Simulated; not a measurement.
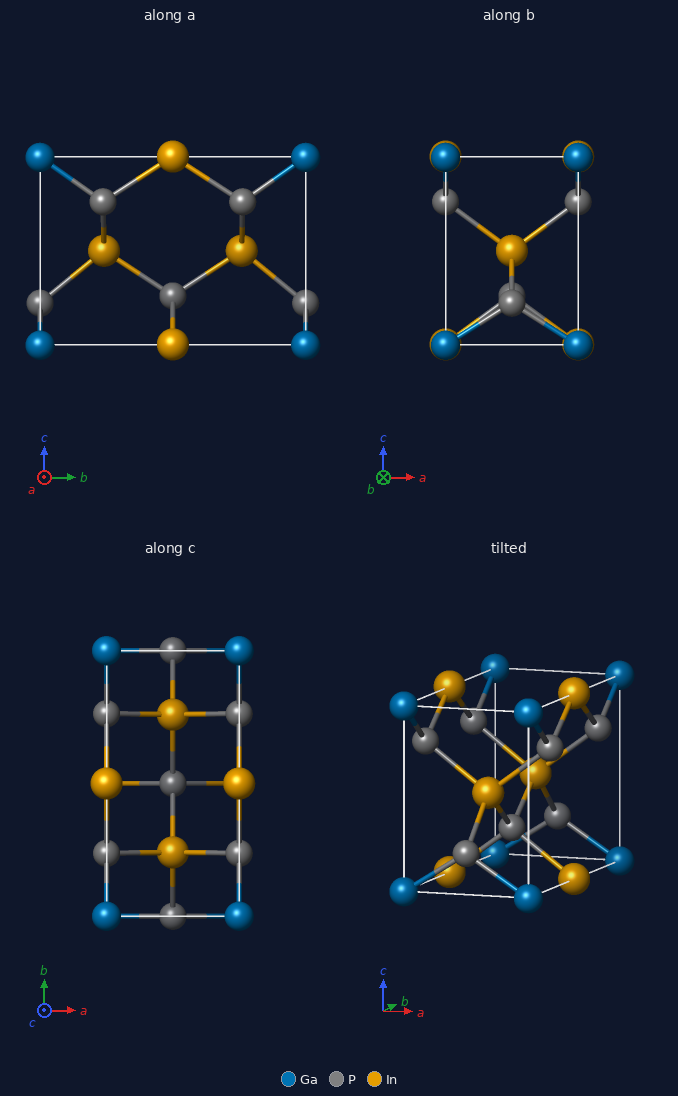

Shown here is a ball-and-stick view of the crystal, taken along the a axis, along the b axis, along the c axis and slightly off an axis. The wireframe shows the conventional unit cell.

Lattice parameters: a = 4.128 Å, b = 8.268 Å, c = 5.848 Å, α = 90.00°, β = 90.00°, γ = 90.00°.

**Reconstruct the structure as a table of Wyckoff sites, with free fractional coordinates to two decimals.**

Space group Pmm2 (No. 25).
```tsv
atom	site	x	y	z
Ga	1a	0.00	0.00	0.00
P	1c	0.50	0.00	0.22
In	2h	0.50	0.24	0.50
P	2g	0.00	0.24	0.76
In	1b	0.00	0.50	0.00
P	1d	0.50	0.50	0.26
```

It goes back to a structure type filled with these elements by a generator (whether the compound takes this form wasn't checked). Atoms and cell were optimised with the program, DFT, PBE, plane waves, PAW.

The PBE relaxation behind this (8 atoms in its input) needed 42 s of wall time on 4 threads of Arm Neoverse V1, with a peak memory of 0.64 GiB. The host was shared with other jobs. The program was a development build.
